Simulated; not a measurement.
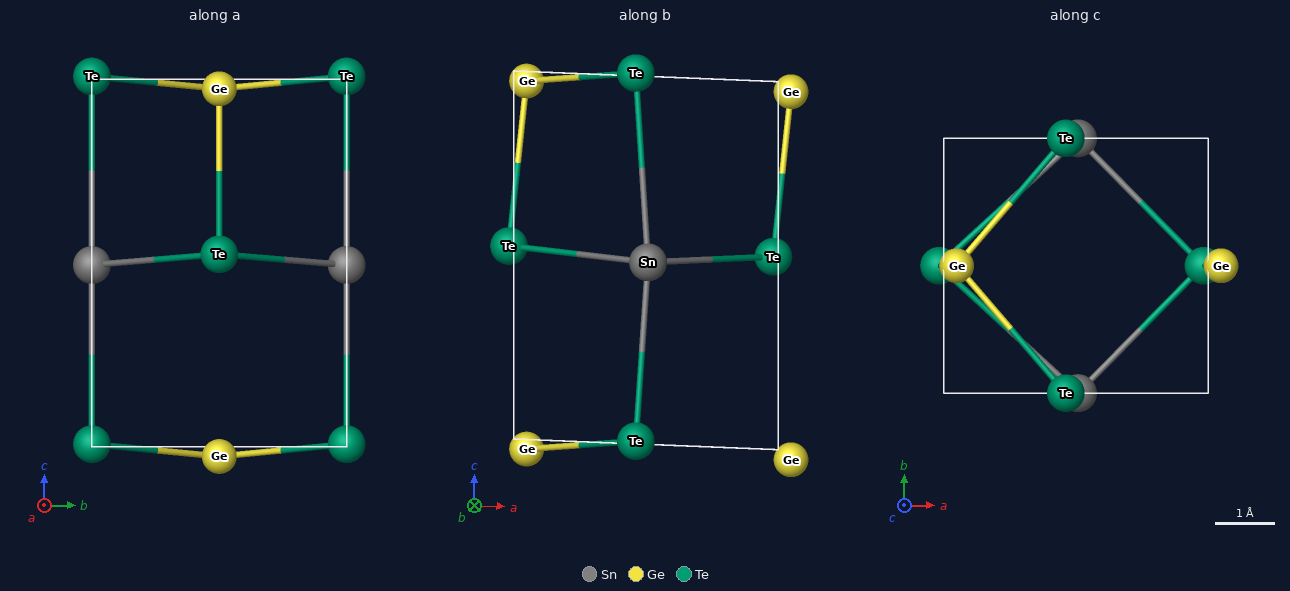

Ball-and-stick drawing of the structure, looking along the a axis, along the b axis and along the c axis. Lines trace the edges of the conventional unit cell.

Lattice parameters: a = 4.5428 Å, b = 4.3736 Å, c = 6.3180 Å, α = 90.000°, β = 92.314°, γ = 90.000°.

Transcribe the picture into a CIF with its space group and independent sites, with free fractional coordinates to two decimals.

Answer.
```cif
data_structure
_symmetry_space_group_name_H-M 'P m'
_symmetry_Int_Tables_number 6
_cell_length_a 4.5428
_cell_length_b 4.3736
_cell_length_c 6.3180
_cell_angle_alpha 90.000
_cell_angle_beta 92.314
_cell_angle_gamma 90.000
_cell_volume 125.43
loop_
_atom_site_label
_atom_site_type_symbol
_atom_site_symmetry_multiplicity
_atom_site_Wyckoff_symbol
_atom_site_fract_x
_atom_site_fract_y
_atom_site_fract_z
_atom_site_occupancy
Sn1 Sn 1 a 0.51 0.00 0.49 1
Ge1 Ge 1 b 0.05 0.50 0.97 1
Te1 Te 1 b 0.98 0.50 0.52 1
Te2 Te 1 a 0.46 0.00 0.01 1
```

Its origin is a structure type filled with these elements by a generator (whether the compound takes this form wasn't checked). The structure drawn was relaxed with DFT PBE, scalar-relativistic, plane waves, PAW.

Time and hardware: the PBE cell relaxation behind this (4 atoms in its input) took 60 s on one thread of Intel Xeon 6975P-C (Granite Rapids), with a peak memory of 0.76 GiB. The command was `dft run input.yaml --threads 1 --pin off --max-ram 3072MiB --backend cpu --events-out ev --progress --plain --runs-dir out`. The host was shared, and the program was a development build.
